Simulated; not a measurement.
Run report: GaN, geometry relaxation (part 2 of 2)

GaN (Pmmm, 6 atoms in the cell); DFT PBE, scalar-relativistic, plane waves, PAW, no spin polarisation; cutoff 420 eV, 12×12×6 k-mesh, Gaussian smearing of 0.1 eV. The structure was made by a generator, so it may or may not be a known phase.

Geometry of the input (Å; fractional positions):
```
2.9938  0.0000  0.0000
0.0000  3.2085  0.0000
0.0000  0.0000  7.5886
Ga 0.5000  0.5000  0.1722
Ga 0.5000  0.5000  0.8278
Ga 0.0000  0.0000  0.5000
N  0.5000  0.0000  0.3219
N  0.0000  0.5000  0.0000
N  0.5000  0.0000  0.6781
```

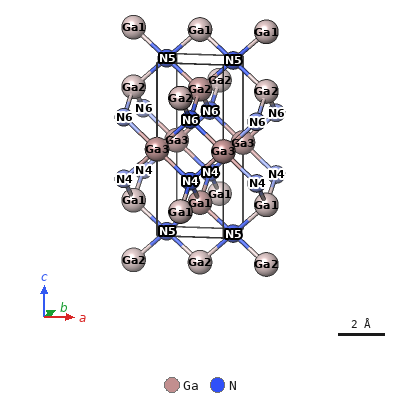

Figure 1. The geometry at step 3 of the log (ball-and-stick view of the cell of the calculation, seen slightly off an axis; neighbours outside the cell are drawn fainter; atoms are numbered from 1 in the order of the input).

```
basis re-selected at this cell: Δ(F+E_penalty+E_count) = -2.115e-4 eV, ΔP = +0.004 GPa vs the last step (what re-selecting the basis moved, of the pressure what is left beyond the Pulay correction that the steps carried, after the strain that the cell walked since its last selection, with what the two solves' SCF thresholds leave and, on support functions, any second-order correction that the steps lacked; it is no measure of the basis error at this ecutwfc). This SCF's stress stands 1.49e-2 GPa from its target on what of the cell is left free (relax.cell.stress_tol is 5.00e-2 GPa) and its largest allowed force component is 2.82e-3 eV/Å (relax.f_tol is 1.00e-2 eV/Å): within both
SCF converged after 9 iterations
Free energy (F): -12500.848839 eV
Harris-Foulkes:  -12500.848839 eV  (|F-HF|=0.00e0)
Internal energy: -12500.843514 eV  (E = F + TS)
E sigma→0 (E₀):  -12500.846177 eV
Entropy (-TS):   -0.005326 eV (-0.888 meV/atom)
Fermi energy:    9.736158 eV
--- Per-component energies (eV) ---
  E_band       = -66.172024
  E_kinetic    = 735.871384
  E_local      = -6079.356211  (includes V_loc(G=0)·N_el)
  E_nonlocal   = 1424.257284
  E_hartree    = 2783.262854
  E_xc         = -383.697539
  E_vxc        = -398.836413  (∫ρ·V_xc dr)
  E_paw        = -6362.165341  (= ΣΔE_a)
  E_vpaw       = -1314.633780  (= ΣTr[D̂ρ^β])
  E_aug_tail   = 0.000005  (compensation charges beyond the density's cutoff)
  E_ewald      = -4619.015949
  E_smearing   = -0.005326  (= −TS)
  E_closure    = -0.000000  (closes the sum)
  Σ components = -12500.848839   (vs F -12500.848839, Δ=0.00e0)
--- Forces (eV/Å), atoms counted from 1 ---
  atom   1  Ga    -0.00000000     0.00000000    -0.00191752
  atom   2  Ga     0.00000000    -0.00000000     0.00191752
  atom   3  Ga     0.00000000    -0.00000000     0.00000000
  atom   4  N     -0.00000000     0.00000000     0.00281653
  atom   5  N      0.00000000     0.00000000     0.00000000
  atom   6  N      0.00000000    -0.00000000    -0.00281653
  max |Σ_I F_I| component: 1.38e-30 eV/Å
--- Stress (GPa, compression-positive) ---
        0.005354       0.000000       0.000000
        0.000000       0.014886       0.000000
        0.000000       0.000000       0.010875
  P = ⅓ Tr σ = 0.0104 GPa (0.104 kbar)
--- Band table (eV; the first three rows and the last of 196) ---
  k-point 0: bands = ["-7.0167", "-6.0991", "-5.8032", "-5.1135", "-5.0302", "-4.9543", "-4.8996", "-4.8944", "-4.8925", "-4.8265", "-4.8061", "-4.6942", "-4.6528", "-4.5942", "-4.5552", "-4.5407", "-4.3608", "-3.7969", "3.2045", "3.5424", "6.5813", "7.1292", "7.5951", "8.3819", "8.4520", "8.9660", "9.2860", "9.3730", "12.9863", "13.0027", "14.9028", "17.5354", "18.2526"]
  k-point 1: bands = ["-6.9884", "-6.1531", "-5.7953", "-5.1168", "-5.0328", "-4.9543", "-4.9228", "-4.8972", "-4.8602", "-4.8331", "-4.7981", "-4.6965", "-4.6583", "-4.5982", "-4.5553", "-4.5406", "-4.4299", "-3.6622", "2.5944", "4.2760", "6.6278", "7.1813", "7.5008", "7.9568", "8.1996", "9.1051", "9.3464", "9.7976", "12.6169", "13.1819", "15.0945", "17.4618", "18.1179"]
  k-point 2: bands = ["-6.9205", "-6.2677", "-5.7840", "-5.1235", "-5.0377", "-4.9543", "-4.9424", "-4.8894", "-4.8488", "-4.8319", "-4.7804", "-4.7039", "-4.6713", "-4.6070", "-4.5555", "-4.5404", "-4.5098", "-3.4444", "2.0646", "5.1997", "6.7565", "7.1323", "7.2873", "7.3330", "7.8820", "9.2901", "9.4569", "10.4042", "12.0842", "13.3321", "15.4169", "17.3256", "17.9835"]
  k-point 195: bands = ["-6.2172", "-5.9546", "-5.6620", "-5.1438", "-5.1091", "-5.0336", "-4.8662", "-4.7913", "-4.7656", "-4.7581", "-4.7309", "-4.6124", "-4.5878", "-4.5626", "-4.4514", "-3.2712", "-2.2642", "-1.9227", "2.1208", "3.5064", "3.9136", "5.0704", "5.3103", "5.3702", "5.5908", "7.6561", "8.1090", "9.6805", "12.5847", "13.2549", "14.1528", "14.6944", "17.7114"]
--- Relaxed structure (3 steps of the walk, 3 accepted, 1 SCFs on fresh bases) ---
  F+E_penalty+E_count = -12500.84883945 eV   max|allowed force component| = 2.817e-3 eV/Å   (the final SCF, on the basis selected at the relaxed cell)
  cell:  # Å, volume = 72.9600 Å³
    - [2.9945670704524123, -3.31268588236253e-33, -1.294017922797863e-34]
    - [-3.550234920254156e-33, 3.2106978999488693, -1.8490806876323732e-35]
    - [-3.3893647432434016e-34, -4.37337386224955e-35, 7.588417960443539]
  atoms:
    - { symbol: Ga, position: [0.49999999999999994, 0.5, 0.1722271353685496] }
    - { symbol: Ga, position: [0.49999999999999994, 0.5, 0.8277728646314504] }
    - { symbol: Ga, position: [-1.1559441067931532e-35, -1.3363823550460978e-51, 0.5] }
    - { symbol: N, position: [0.49999999999999994, -1.870935297064537e-50, 0.32186052970994466] }
    - { symbol: N, position: [4.020675154063082e-36, 0.5, 1.785916676067649e-21] }
    - { symbol: N, position: [0.49999999999999994, -6.681911775230489e-51, 0.6781394702900554] }
```

## Trajectory as extended XYZ (Å, eV, eV/Å), 4 frames, from step=1 to step=4
```
6
Lattice="2.9938 0.0000 0.0000 0.0000 3.2085 0.0000 0.0000 0.0000 7.5886" Properties=species:S:1:pos:R:3:forces:R:3 step=1 energy=-12500.84879 pressure_GPa=0.13
Ga    1.4969    1.6042    1.3069    0.0000   0.0000  -0.0031
Ga    1.4969    1.6042    6.2816    0.0000   0.0000   0.0031
Ga    0.0000    0.0000    3.7943    0.0000   0.0000   0.0000
N     1.4969    0.0000    2.4427    0.0000   0.0000   0.0040
N     0.0000    1.6042    0.0000    0.0000   0.0000   0.0000
N     1.4969    0.0000    5.1459    0.0000   0.0000  -0.0040
6
Lattice="2.9945 0.0000 0.0000 0.0000 3.2107 0.0000 0.0000 0.0000 7.5868" Properties=species:S:1:pos:R:3:forces:R:3 step=2 energy=-12500.84867 pressure_GPa=0.05
Ga    1.4973    1.6053    1.3068    0.0000   0.0000  -0.0048
Ga    1.4973    1.6053    6.2800    0.0000   0.0000   0.0048
Ga    0.0000    0.0000    3.7934    0.0000   0.0000   0.0000
N     1.4973    0.0000    2.4419    0.0000   0.0000   0.0021
N     0.0000    1.6053    0.0000    0.0000   0.0000   0.0000
N     1.4973    0.0000    5.1449    0.0000   0.0000  -0.0021
6
Lattice="2.9946 0.0000 0.0000 0.0000 3.2107 0.0000 0.0000 0.0000 7.5884" Properties=species:S:1:pos:R:3:forces:R:3 step=3 energy=-12500.84863 pressure_GPa=0.01
Ga    1.4973    1.6053    1.3069    0.0000   0.0000  -0.0019
Ga    1.4973    1.6053    6.2815    0.0000   0.0000   0.0019
Ga    0.0000    0.0000    3.7942    0.0000   0.0000   0.0000
N     1.4973    0.0000    2.4424    0.0000   0.0000   0.0028
N     0.0000    1.6053    0.0000    0.0000   0.0000   0.0000
N     1.4973    0.0000    5.1460    0.0000   0.0000  -0.0028
6
Lattice="2.9946 0.0000 0.0000 0.0000 3.2107 0.0000 0.0000 0.0000 7.5884" Properties=species:S:1:pos:R:3:forces:R:3 step=4 energy=-12500.84884 pressure_GPa=0.01
Ga    1.4973    1.6053    1.3069    0.0000   0.0000  -0.0019
Ga    1.4973    1.6053    6.2815    0.0000   0.0000   0.0019
Ga    0.0000    0.0000    3.7942    0.0000   0.0000   0.0000
N     1.4973    0.0000    2.4424    0.0000   0.0000   0.0028
N     0.0000    1.6053    0.0000    0.0000   0.0000   0.0000
N     1.4973    0.0000    5.1460    0.0000   0.0000  -0.0028
```

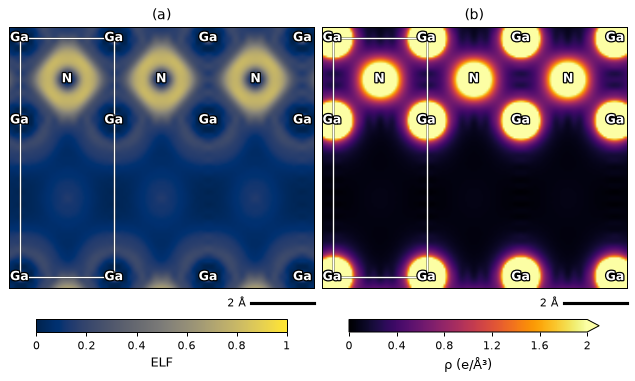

Figure 2. (a) electron localisation function; (b) valence electron density on the (010) plane of the conventional cell. The section cuts through Ga and N sites. Ga–N (1.99 Å): ρ at the midpoint is about 0.65 e/Å³; the ELF is about 0.40 at the midpoint (a polar contact without a shared pair, in a metal). Ga–N (1.99 Å): the density is about 0.65 e/Å³ at the midpoint; the ELF is about 0.40 at the midpoint; no shared pair; the contact is polar. Away from the nuclei the density in this plane falls to 0.01 e/Å³ at its lowest. The fields are those of the smooth PAW valence density.

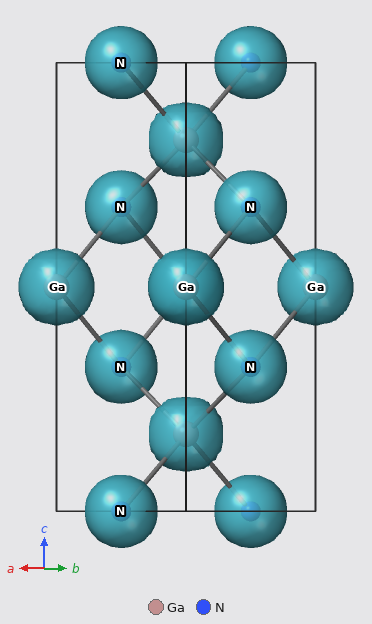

Figure 3. Isosurface of the valence charge density (pseudo) at 1.5 e/Å³ (cyan), seen along [110]. Sticks mark near contacts. The outline is the cell set on symmetry axes. At this value the density breaks into separate islands; it holds about 60 % of the electrons treated as valence (semicore included). It is pinched off along the Ga–N (1.97 Å) and Ga–N (2.02 Å) contacts. On the grid the lowest density along these lines, outside the cores, is 0.7 e/Å³ (Ga–N, 1.97 Å) and 0.64 e/Å³ (Ga–N, 2.02 Å).

## Results in brief

```json
{"quantity": "outcome", "value": "converged"}
{"quantity": "space group (tolerance 0.01 Å)", "value": "Pmmm (47)"}
{"quantity": "electrons treated", "value": "54"}
{"quantity": "free energy", "value": "−12500.8488 eV"}
{"quantity": "Fermi energy", "value": "9.736 eV"}
{"quantity": "gap on the k-point mesh", "value": "none (metallic)"}
{"quantity": "pressure", "value": "0.01 GPa"}
{"quantity": "final volume", "value": "72.96 Å³"}
{"quantity": "largest force (length of the vector) at the end", "value": "0.003 eV/Å"}
{"quantity": "final cell", "value": "a = 2.995 Å, b = 3.211 Å, c = 7.588 Å, α = 90.00°, β = 90.00°, γ = 90.00°"}
{"quantity": "wall time", "value": "2.2 min"}
{"quantity": "peak memory", "value": "0.6 GiB"}
```

Hardware used: one thread of Arm Neoverse V1. The host was shared with other jobs. The program was a development build.
